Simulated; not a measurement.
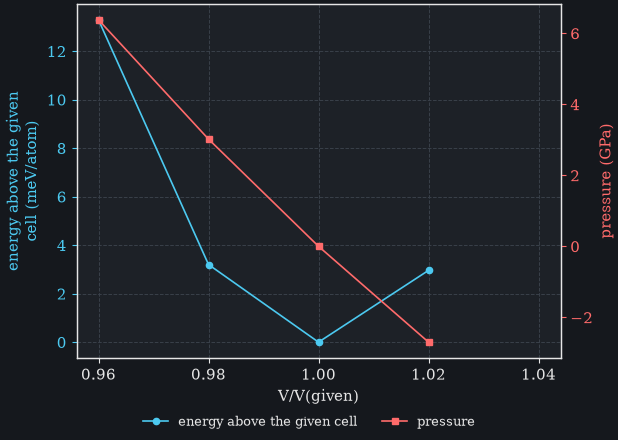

Plotted: energy above the given cell and pressure against V/V(given) for ZrS, space group Fm-3m (No. 225) (cell built by us, not taken from a database).

Cell as given: a = 3.658 Å, b = 3.658 Å, c = 3.658 Å, α = 60.00°, β = 60.00°, γ = 60.00°; 2 atoms.

Calculation: plane-wave density functional theory, PAW datasets, Gaussian smearing 0.05 eV: equation of state, the given zero-pressure cell scaled in volume with shape and atoms relaxed (as far as symmetry leaves them free). Level: revPBE with D4, no spin polarisation. The state reached is without moments.

```csv
setting,value
exact exchange fraction,0
fraction rule,fixed
exchange screening,0 1/Å
wave cutoff,420 eV
k mesh,8×8×8
```

V(given) is 17.31 Å³/atom.

The point at V/V(given) 1.04 is left out of the plot. What does the calculation give there?

```tsv
V/V(given)	energy above the given cell (meV/atom)	pressure (GPa)
1.04	11.45	-5.11
```

Timing: 5 of the runs behind this (inputs of 2 atoms) took 0.49 to 0.55 s of wall time each (median 0.5 s), on 4 threads of Arm Neoverse V2. The hosts were shared, so the times are rough. The program was a development build.
